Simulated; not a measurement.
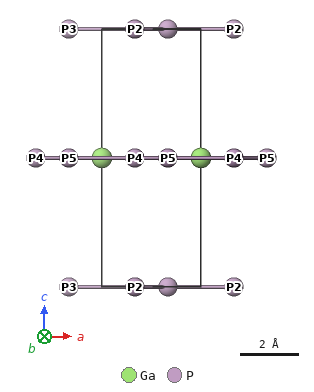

Solid GaP4 (a generated structure, set up in P6/mmm) (coarse preliminary run), before the relaxation. The picture is a ball-and-stick view of the cell of the calculation, seen along the b axis.

Computed with an electronic-structure code, DFT PBE, scalar-relativistic, plane waves, PAW.

The input:
```yaml
crystal:
  lattice:
    - [3.9491925, 0.0, 0.0]
    - [-1.97459625, 3.42010103, 0.0]
    - [0.0, 0.0, 8.90378188]
  atoms:
    - { symbol: Ga, position: [0.0, 0.0, 0.5] }
    - { symbol: P, position: [0.33333333, 0.66666667, 0.0] }
    - { symbol: P, position: [0.66666667, 0.33333333, 0.0] }
    - { symbol: P, position: [0.33333333, 0.66666667, 0.5] }
    - { symbol: P, position: [0.66666667, 0.33333333, 0.5] }
basis:
  ecutwfc: 420
kpoints:
  mp_grid: { grid: [6, 6, 2] }
hamiltonian:
  xc: pbe
scf:
  occupations: { method: gaussian, width: 0.1 }
  lower_state_search: "off"
output:
  forces: true
  stress: true
  eigenvalues: true
relax:
  adjacent_minimum: "off"
  f_tol: 0.04
  max_steps: 70
  cell: { stress_tol: 0.4 }
```

Command:
```bash
dft run input.yaml --threads 1 --pin off --max-ram 2560MiB --backend cpu --events-out ev --progress --plain --runs-dir out
```

**What does the optimiser find from here?**

The energy falls by 2.864 eV per cell of the calculation in 10 accepted moves (11 points after the start). All forces vanish by symmetry, so only the cell relaxes. Pressure: 13.27 GPa at the start and 0.21 GPa at the end. The SCF was repeated once at an unchanged geometry on a basis and grid sized afresh for the cell, which shifted the energy by 10.4 meV per cell of the calculation at most. The atoms keep their places relative to the cell (all moves are under 0.005 Å). The volume changes by −24.9 %, with a = b 3.949 → 4.394 Å (+11.3 %), c 8.904 → 5.399 Å (−39.4 %). Among the contacts that change: P2–P4 4.452 → 2.699 Å, P2–P3 2.280 → 2.537 Å, Ga1–P4 2.280 → 2.537 Å. The space group stays P6/mmm (No. 191).

Final geometry:

```
Ga P
1.0
     4.39448    0.00000    0.00000
    -2.19724    3.80573    0.00000
     0.00000    0.00000    5.39854
Ga P
1 4
Direct
  0.00000 0.00000 0.50000
  0.33333 0.66667 0.00000
  0.66667 0.33333 0.00000
  0.33333 0.66667 0.50000
  0.66667 0.33333 0.50000
```

After the run, drawn alike:

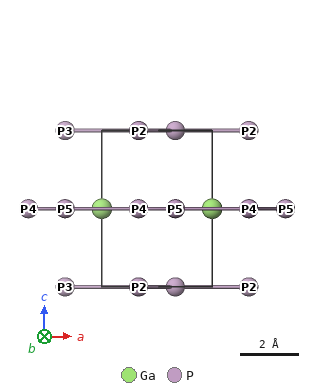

Limits of the set-up: without a dispersion correction the spacing of layers or molecules that only dispersion holds together is unreliable.

A run of the PBE cell relaxation behind this (5 atoms in its input) took 40 s of wall time on one thread of Arm Neoverse V1, with a peak memory of 0.37 GiB. The host was shared, so the time is rough. The program was a development build.
